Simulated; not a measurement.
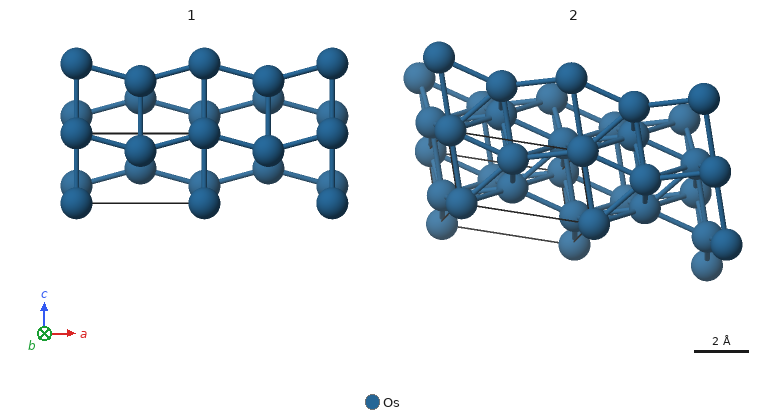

Two geometries of crystalline Os (a generated structure, set up in I4_1/amd), drawn at one scale. One is the start of a relaxation, the other its converged end. Style: ball-and-stick. Shown: the conventional cell (2 times the calculation's cell), repeated 2 × 1 × 2 with one cell outlined, along the b axis. Lengths and directions refer to the drawn axes.

Computed with DFT, r2SCAN, plane waves (500 eV) with PAW, scalar-relativistic. (plane-wave cutoff 500 eV; k-point mesh 14 × 14 × 9; occupations fermi dirac; smearing width 0.1 eV; no spin polarisation; cell and atoms relaxed; force threshold 0.01 eV/Å; at most 60 steps)

Which one is relaxed?

Structure 2 is the relaxed one. Phase: beta-Sn type. The energy falls by 962 meV per atom in 17 accepted moves (20 points after the start). Largest force component: 0.0094 eV/Å at the start, 0.00023 eV/Å at the end. Pressure: 28.05 GPa at the start and 0.01 GPa at the end. The line search rejected the trial step at point 13 of the run, counted from 0. At 2 points the geometry stayed and the basis and grid were re-selected for the new cell (energy shift of 4.7 meV per atom at most each time). The largest moves relative to the cell, 0.17 Å, are those of Os atoms. The drawn cell changes as follows: a = b 4.757 → 5.038 Å (+5.9 %), c 2.597 → 2.774 Å (+6.8 %), α 90.0° → 106.0°, β 90.0° → 106.0°, γ 90.0° → 105.0°; the volume changes by +3.2 %. Among the contacts that change: Os–Os 3.605 → 2.734 Å, Os–Os 3.074 → 2.564 Å, Os–Os 2.465 → 2.701 Å, Os–Os 2.597 → 2.774 Å. New near contacts form: Os–Os (3.61 → 2.73 Å). Bond angles that change, for instance: Os–Os–Os 94.0° → 60.8°, Os–Os–Os 105.3° → 122.7°, Os–Os–Os 74.7° → 57.3°. The space group (tolerance 0.01 Å) goes from I4_1/amd (No. 141) to Cmcm (No. 63). Cost: 15 min on 1 thread of Intel(R) Xeon(R) Platinum 8259CL CPU @ 2.50GHz (Skylake/Cascade Lake), on a shared host, peak memory 1 GiB.
